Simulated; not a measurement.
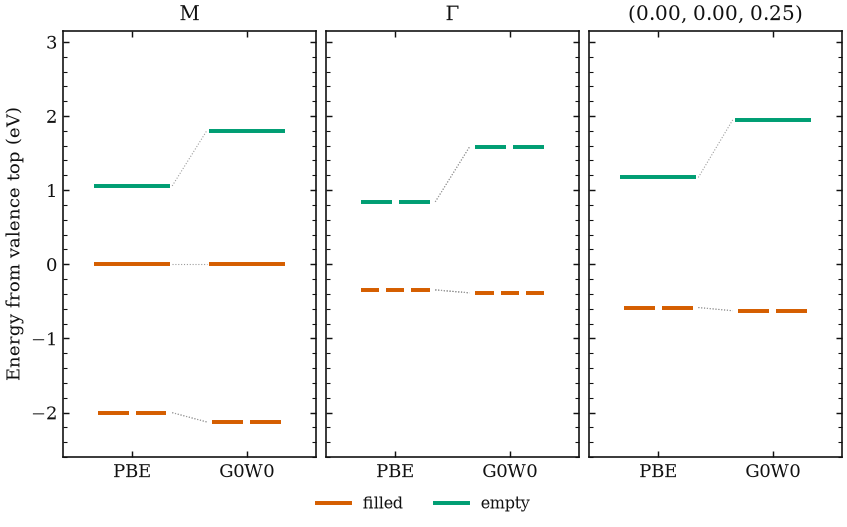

Levels at M, Γ and (0.00, 0.00, 0.25) in PBE and in G0W0, each set counted from its own valence top. Degenerate partners of corrected states are drawn at the same energy at named points, and can be missing at the others.

System: CsCl-type BaTe, space group Pm-3m, 2 atoms in the cell, relaxed with r2SCAN; cubic a = 4.245 Å. Starting point: PBE, built-in PAW set, no spin polarisation, no spin-orbit coupling, 4×4×4 k mesh, 420 eV cutoff, fixed occupations. Many-body step: G0W0 with empty bands 173, screening cutoff 100 eV and frequency treatment contour deformation.

Q: By how much does the gap open?

A: Over the k points that were corrected, the smallest gap goes from 0.84 eV in PBE (M to Γ) to 1.59 eV in G0W0 (M to Γ), a change of +0.75 eV (+88 %).

Q: What are the quasiparticle weights at the band edges?

A: The quasiparticle weight (renormalisation factor) lies between 0.74 and 0.77 for the top filled and first empty levels.

Q: Is the correction a rigid shift of the empty levels?

A: Counted from the valence top, the lowest empty level moves by +0.74 eV at M, +0.75 eV at Γ and +0.78 eV at (0.00, 0.00, 0.25); over the 5 points that were corrected the shifts run from +0.74 to +0.86 eV: a spread of 0.12 eV on a mean of 0.79 eV, so one scissor shift describes this level only roughly. Only two empty levels a point were corrected, so a higher one could drop under them.

```csv
k point,PBE direct gap (eV),G0W0 direct gap (eV)
M,1.06,1.80
Γ,1.19,1.97
"(0.00, 0.00, 0.25)",1.76,2.57
```

The GW screening of so narrow a gap isn't settled on this k mesh. Spin-orbit coupling is left out, which matters for Ba and Te. The k mesh is thin for GW. The usual form of BaTe is rocksalt. Bands, cutoffs and mesh are finite, so these values aren't at the basis limit.

Timing: the run behind this (2 atoms in its input) took 21 s (wall time) on one NVIDIA H100 GPU, with 2 threads of AMD EPYC 7R13 (Zen 3). The host was shared, so the time is rough. The program was a development build.
